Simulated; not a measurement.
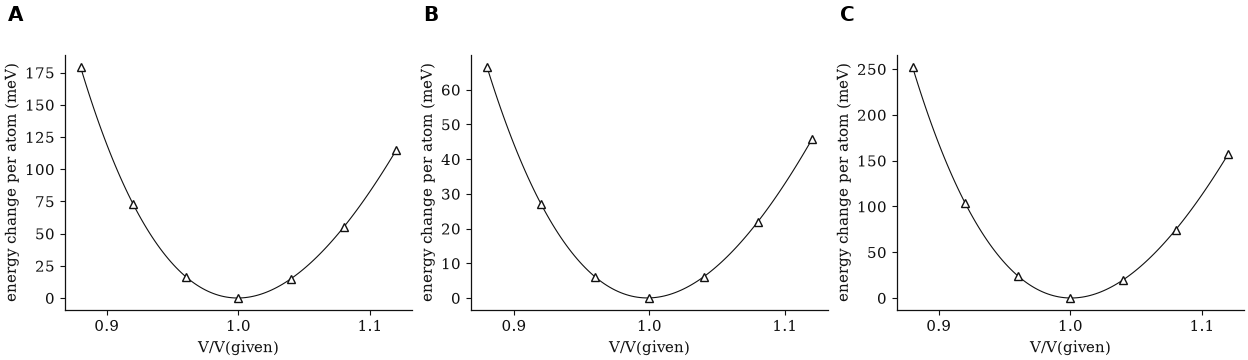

Each panel shows the energy change per atom against V/V(given) for one of these solids: Os, Pm-3m (No. 221), 16.9 Å³/atom; Ru, Fd-3m (No. 227), 20.7 Å³/atom; Si, P6_3/mmc (No. 194), 14.6 Å³/atom.

How it was computed, with an electronic-structure code: plane-wave DFT, scalar-relativistic PAW made under PBE with cores redone for the functional, no dispersion; the given relaxed cell is scaled uniformly, energy at zero smearing counts from the unscaled cell, pressure at the given Fermi-Dirac smearing is positive in compression. Level: RPBE, no spin polarisation.

### Match the panels to the solids.

A is Ru (energy change per atom from 0 meV to 179 meV, V0 20.64 Å³/atom, B0 153 GPa); B is Si (energy change per atom from 0.00 meV to 66.59 meV, V0 14.6 Å³/atom, B0 83 GPa); C is Os (energy change per atom from 0 meV to 252 meV, V0 16.95 Å³/atom, B0 258 GPa).

Run times: 21 timed runs behind this (RPBE equation of state) needed 0.54 to 3.4 s of wall time each (median 0.84 s), on 2 threads of various Intel Xeon processors. The hosts were shared, so the times are rough. The program was a development build.
